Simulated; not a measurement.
## BaCd: single-point calculation

BaCd (Pm-3m, 2 atoms in the cell), computed with DFT, PBE, plane waves, PAW, no spin polarisation.

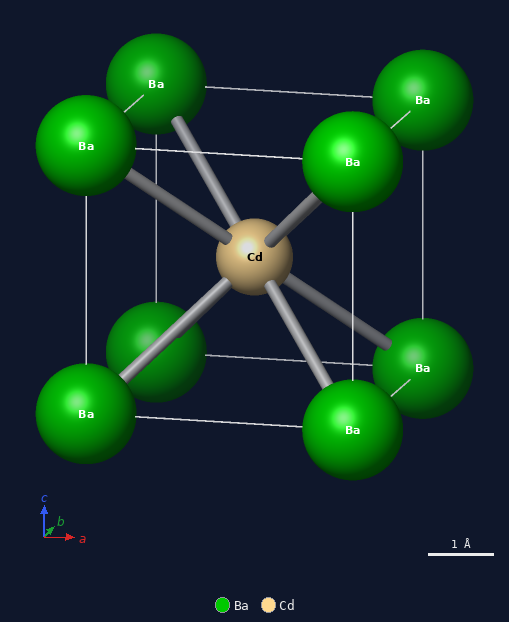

Figure 1. The structure as given in the input (ball-and-stick view of the cell of the calculation, seen slightly off an axis). Near neighbours in the crystal (not all of them lie inside the picture): Ba has 8 Cd at 3.68 Å; Cd has 8 Ba at 3.68 Å.

### Input
```yaml
crystal:
  lattice:
    - [4.2519734, 0.0, 0.0]
    - [0.0, 4.2519734, 0.0]
    - [0.0, 0.0, 4.2519734]
  atoms:
    - { symbol: Ba, position: [0.0, 0.0, 0.0] }
    - { symbol: Cd, position: [0.5, 0.5, 0.5] }
kpoints:
  mp_grid: { grid: [9, 9, 9] }
  band_path:
    path:
      - [0.0, 0.0, 0.0]
      - [0.0, 0.5, 0.0]
      - [0.5, 0.5, 0.0]
      - [0.0, 0.0, 0.0]
      - [0.5, 0.5, 0.5]
      - [0.0, 0.5, 0.0]
      - [0.5, 0.5, 0.5]
      - [0.5, 0.5, 0.0]
    npoints: 6
scf:
  occupations: { method: tetrahedron }
hamiltonian:
  xc: pbe
  pseudopotentials: { kind: paw }
output:
  forces: true
  stress: true
  eigenvalues: true
  efg: { contact_densities: true }
  populations: true
```

Run on 1 thread of Intel Xeon @ 2.50GHz (Skylake/Cascade Lake), 64 GiB of memory available, shared host.

Run as:
```bash
dft run input.yaml --threads 1 --pin off --max-ram 2048MiB --backend cpu --events-out ev --progress --plain --runs-dir out
```

### What the program printed
```
Warning: output.forces, output.stress, relax.cell or npt_langevin: where a Kohn–Sham band that disperses or a degenerate level is filled in part under the method tetrahedron, the forces or the stress that this run publishes need not agree with its energy (scf.occupations.method in the input reference, under Limitations); prefer a smearing scheme for the forces or the stress
Cd, Ba: output.efg is read without spin–orbit coupling, which moves field gradients at and beside such atoms by some per cent and up to a factor of two; PAW files take it under magnetization.noncollinear and magnetization.spin_orbit
Engine: dft, x86_64-unknown-linux-gnu
Pseudopotentials: kind: paw
Pseudopotential: Ba, paw, valence charge 10, recommended cutoff 420 eV (normal), Ba.paw
Pseudopotential: Cd, paw, valence charge 20, recommended cutoff 420 eV (normal), Cd.paw
Functional definition: PBE
  parameter kappa = 0.804
  parameter beta = 0.06672455060314922
  exchange = pbe_x(kappa = kappa, mu = beta*pi^2/3)
  correlation = pbe_c(beta = beta)
Crystal: 2 atoms, lattice volume = 76.873 Å³
Basis set: ecut = 420 eV, 1503 PW (Γ), exchange–correlation on 60×60×60 points (8 copies of the dense FFT grid, shifted against one another)
Bands: 19, of which v1, the nominal top of the filled ones, is band 15 counted from 1 (14 counted from 0)
Symmetry: 48 space group operations
Space group: Pm-3m (ITA 221), of the structure as read, at distance tolerance 4.3e-5 Å
k-points: 35 of 729
Non-local potential: Ba, projectors of the file, l = 0: 3, l = 1: 2, l = 2: 2, l = 3: 2
Non-local potential: Cd, projectors of the file, l = 0: 3, l = 1: 2, l = 2: 2, l = 3: 1
PAW form: soft (Blöchl's): semilocal exchange-correlation on the pseudo side does not see the compensation charge
PAW one-centre angular grid: Ba, 194 points (default); XC on 64 Gauss nodes
PAW one-centre angular grid: Cd, 590 points (default); XC on 64 Gauss nodes
Initial density: superposition of atomic densities (neutral atoms: chi_scale 0, normalization atom), corrected by the library's trained network
Initial wavefunctions: pseudopotential atomic-orbital guess
Functional: x = pbe(κ = 0.804, μ = 0.2195149727645171), c = pbe(β = 0.06672455060314922)
SCF iter   1: F=—  HF=-14204.669536 eV  |F-HF|=—  |Δ(HF+E_count)|=         —  Δρ=9.73e-4  dr2=1.16e-3  ethr=1.77e-3  ⟨swp⟩=7.6  Hψ=4016  notcnv=0
preconditioner: auto → Kerker (q_TF=auto, 2.332 Å⁻¹)  [metal: no gap  n_scr=18 (ndim 8)  ℏωp=18.9 eV  f_vac=0.000]
SCF iter   2: F=—  HF=-14204.669105 eV  |F-HF|=—  |Δ(HF+E_count)|=   4.31e-4  Δρ=5.40e-4  dr2=3.80e-4  ethr=3.86e-6  ⟨swp⟩=3.1  Hψ=1939  notcnv=0  defer=4
SCF iter   3: F=—  HF=-14204.669051 eV  |F-HF|=—  |Δ(HF+E_count)|=   5.43e-5  Δρ=2.15e-4  dr2=7.53e-5  ethr=1.27e-6  ⟨swp⟩=2.6  Hψ=1144  notcnv=0  defer=4
SCF iter   4: F=—  HF=-14204.669031 eV  |F-HF|=—  |Δ(HF+E_count)|=   1.97e-5  Δρ=5.77e-5  dr2=5.14e-6  ethr=2.51e-7  ⟨swp⟩=3.3  Hψ=1276  notcnv=0  defer=4
SCF iter   5: F=—  HF=-14204.669025 eV  |F-HF|=—  |Δ(HF+E_count)|=   5.92e-6  Δρ=1.75e-5  dr2=1.56e-7  ethr=1.71e-8  ⟨swp⟩=3.1  Hψ=1399  notcnv=0  defer=4
SCF iter   6: F=-14204.669027 eV  HF=-14204.669027 eV  |F-HF|=5.21e-9  |Δ(HF+E_count)|=   1.62e-6  Δρ=3.42e-6  dr2=1.23e-8  ethr=3.33e-10  ⟨swp⟩=6.1  Hψ=2706  notcnv=0
SCF 1 converged in 6 iterations: F = -14204.669027 eV  dr2 = 1.23e-8
  greatest PAW one-centre occupation: 1.000 electrons in one spin orbital (limit 2), on the Cd atom at site 1 (counted from 0), in its partial waves of l = 0
```

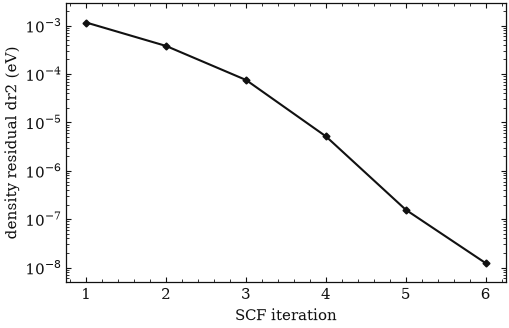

Figure 2. Convergence of the self-consistent field: density residual dr2 against the SCF iteration. The residual falls at every step.

```
NSCF: frozen V_eff on 43 k-points
SCF converged after 6 iterations
Stability not checked: this state was not tested for a lower state beside it, because cold or Methfessel-Paxton smearing, or corrected tetrahedra, fill the levels in a way that the test cannot read (fill_not_monotonic; see scf.lower_state_search)
Free energy (F): -14204.669027 eV
Harris-Foulkes:  -14204.669027 eV  (|F-HF|=5.21e-9)
Internal energy: -14204.669095 eV  (E = F + TS)
E sigma→0 (E₀):  -14204.669027 eV
Entropy (-TS):   0.000068 eV (0.034 meV/atom)
Fermi energy:    8.784637 eV
--- Per-component energies (eV) ---
  E_band       = -555.104064
  E_kinetic    = 672.654412
  E_local      = -4351.029006  (includes V_loc(G=0)·N_el)
  E_nonlocal   = 88.303325
  E_hartree    = 1982.764941
  E_xc         = -344.479992
  E_vxc        = -356.797469  (∫ρ·V_xc dr)
  E_paw        = -9307.535531  (= ΣΔE_a)
  E_vpaw       = -573.767426  (= ΣTr[D̂ρ^β])
  E_aug_tail   = 0.000012  (compensation charges beyond the density's cutoff)
  E_ewald      = -2945.347256
  E_smearing   = 0.000068  (= −TS)
  E_closure    = 0.000000  (closes the sum)
  Σ components = -14204.669027   (vs F -14204.669027, Δ=0.00e0)
--- Forces (eV/Å), atoms counted from 1 ---
  atom   1  Ba     0.00000000    -0.00000000    -0.00000000
  atom   2  Cd     0.00000000    -0.00000000     0.00000000
  max |Σ_I F_I| component: 1.77e-28 eV/Å
--- Stress (GPa, compression-positive) ---
        0.159725       0.000000       0.000000
        0.000000       0.159725       0.000000
       -0.000000       0.000000       0.159725
  P = ⅓ Tr σ = 0.1597 GPa (1.597 kbar)
--- PAW observables at the nuclei: V_zz in 10²¹ V/m², potentials from the cell's mean, atoms counted from 1 ---
  atom   1  Ba V_zz =    -0.000000   η = 0.0000   by run symmetry: forbidden
            electrostatic potential = -9622.055749 V   contact ρ = 2065492.817463 e/Å³
  atom   2  Cd V_zz =    +0.000000   η = 0.0000   by run symmetry: forbidden
            electrostatic potential = -7705.548661 V   contact ρ = 1035988.605041 e/Å³
--- Band table (eV; the first three rows and the last of 35) ---
  k-point 0: bands = ["-93.8613", "-54.9051", "-54.9051", "-54.9051", "-19.6134", "-4.6584", "-4.6584", "-4.6584", "0.2185", "0.2185", "0.3027", "0.3027", "0.3027", "3.7263", "9.4726", "9.4726", "12.3027", "12.3027", "12.3027"]
  k-point 1: bands = ["-93.8613", "-54.9051", "-54.9051", "-54.9051", "-19.6103", "-4.7144", "-4.6548", "-4.6548", "0.2204", "0.2331", "0.3029", "0.3029", "0.3035", "3.8700", "9.4328", "9.5118", "11.8524", "11.8524", "11.9280"]
  k-point 2: bands = ["-93.8613", "-54.9052", "-54.9051", "-54.9051", "-19.6023", "-4.8513", "-4.6456", "-4.6456", "0.2252", "0.2699", "0.3036", "0.3036", "0.3056", "4.2750", "8.9711", "9.6183", "11.2090", "11.2090", "11.8455"]
  k-point 34: bands = ["-93.8613", "-54.9053", "-54.9053", "-54.9053", "-19.5384", "-4.9654", "-4.9652", "-4.9652", "0.2911", "0.3002", "0.3002", "0.3927", "0.3927", "6.8116", "7.8455", "7.8455", "8.4991", "13.3180", "13.3180"]
--- Löwdin populations: 2 sites ---
  site symbol       q [e]
     0     Ba      9.2245
     1     Cd     19.6769
  spilling = 0.036620 (of n_electrons = 30.000000)
```

### File populations.tsv
```
# site	symbol	l	j	q
# orbitals = lowdin
# n_electrons = 30.000000
# spilling = 0.036620
0	Ba	0_5S	-	1.985753
0	Ba	0_6S	-	1.248240
0	Ba	1_5P	-	5.990472
1	Cd	0_4S	-	1.997330
1	Cd	0_5S	-	1.690493
1	Cd	1_4P	-	5.999009
1	Cd	2_4D	-	9.990109
```

### Results in brief

- outcome: converged
- space group (tolerance 0.01 Å): Pm-3m (221)
- electrons treated: 30
- free energy: −14204.6690 eV
- Fermi energy: 8.785 eV
- pressure: 0.16 GPa
- largest force (length of the vector): under 0.001 eV/Å
- wall time: 6.8 s
- peak memory: 0.65 GiB

### Notes

Settings chosen away from the usual ones: scf.occupations.width = null, scf.occupations.method = "tetrahedron". The program warns: the field gradients leave out spin–orbit coupling; forces and stress from tetrahedron occupations may miss the slope of the energy.
